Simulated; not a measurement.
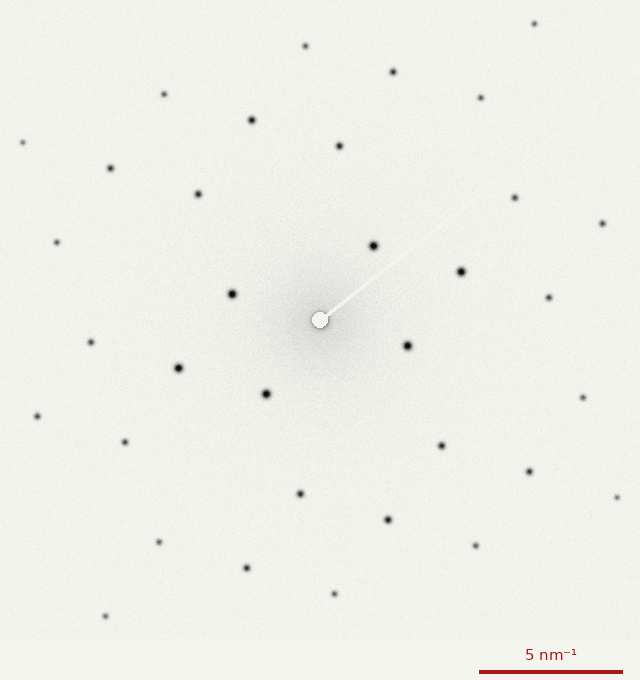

Computed electron diffraction pattern, 100 kV, single scattering only, B = 0.3 Å².

Phase: Rh, space group Fd-3m (No. 227), a = 5.392 Å. Structure: coordinates from a relaxation with DFT, LDA (PW92), plane waves (420 eV) with PAW, scalar-relativistic; the starting structure was generated, so it need not be a known form of this composition.

Q: Measure the pattern against the scale bar and name the zone.

A: The spots form a centred rectangular net with both shortest vectors at d = 3.11 Å, 70.5° apart. They index as -1 1 -1 and -1 1 1, so the zone axis is [110] (or an equivalent direction of <110>).

Q: Which reflections of this zone are missing, and why?

A: The lattice centring (F) removes all reflections that break h + k = 2n, h + l = 2n; a screw axis and a glide plane both extinguish reflections such as 0 0 2, 0 0 6; reflections such as 2 -2 -2, 2 -2 2, 4 -4 -2 are allowed by the space group but vanish because the atoms sit on special positions. In a thicker crystal double diffraction can put intensity into those places emptied by glide planes or screw axes that lie on the net of the visible spots, but never into those emptied by centring.

The run behind this (2 atoms in its input) took 3.5 s of wall time on 2 threads (processor not recorded). The program was a development build.
